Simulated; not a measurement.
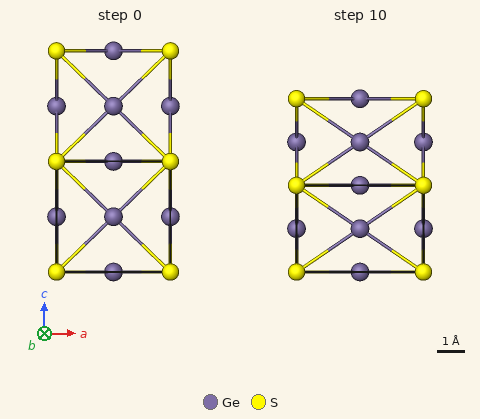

The structure of a crystal of Ge3S (a generated structure, set up in P4/mmm) before (left) and after (right) a relaxation, at one scale.

Style: ball-and-stick. Shown: the cell of the calculation, repeated 1 × 1 × 2 with one cell outlined, along the b axis.

The calculation used an electronic-structure code, DFT PBE, scalar-relativistic, plane waves, PAW.

Input
```yaml
crystal:
  lattice:
    - [4.29815827, 0.0, 0.0]
    - [0.0, 4.29815827, 0.0]
    - [0.0, 0.0, 4.17206987]
  atoms:
    - { symbol: Ge, position: [0.5, 0.5, 0.0] }
    - { symbol: Ge, position: [0.5, 0.0, 0.5] }
    - { symbol: Ge, position: [0.0, 0.5, 0.5] }
    - { symbol: S, position: [0.0, 0.0, 0.0] }
basis:
  ecutwfc: 420
kpoints:
  mp_grid: { grid: [12, 12, 12] }
hamiltonian:
  xc: pbe
scf:
  occupations: { method: gaussian, width: 0.1 }
output:
  forces: true
  stress: true
  eigenvalues: true
relax:
  adjacent_minimum: "off"
  f_tol: 0.01
  max_steps: 80
  cell: { stress_tol: 0.05 }
```

Launched with:
```bash
dft run input.yaml --threads 1 --pin off --max-ram 2560MiB --backend cpu --events-out ev --progress --plain --runs-dir out
```

> Describe what moved and what it gained.

The atoms keep their places relative to the cell (all moves are under 0.005 Å). Cell: a = b 4.298 → 4.790 Å (+11.5 %), c 4.172 → 3.270 Å (−21.6 %). Volume −2.7 %. Near-neighbour distances that change, for instance: Ge1–S4 3.039 → 3.387 Å, Ge2–S4 2.995 → 2.900 Å. The space group stays P4/mmm (No. 123). After 7 accepted moves (10 points after the start) the energy has fallen by 111 meV per atom. All forces vanish by symmetry, so only the cell relaxes. Pressure: 0.14 GPa at the start and 0.00 GPa at the end. The line search rejected the trial step at point 6 of the run, counted from 0. The SCF was repeated twice at an unchanged geometry on a basis and grid sized afresh for the cell, which shifted the energy by 2.5 meV per atom at most. Cost: 8.6 min on 1 thread of Intel(R) Xeon(R) Processor @ 2.50GHz (Skylake/Cascade Lake) (shared host), peak memory 0.62 GiB.
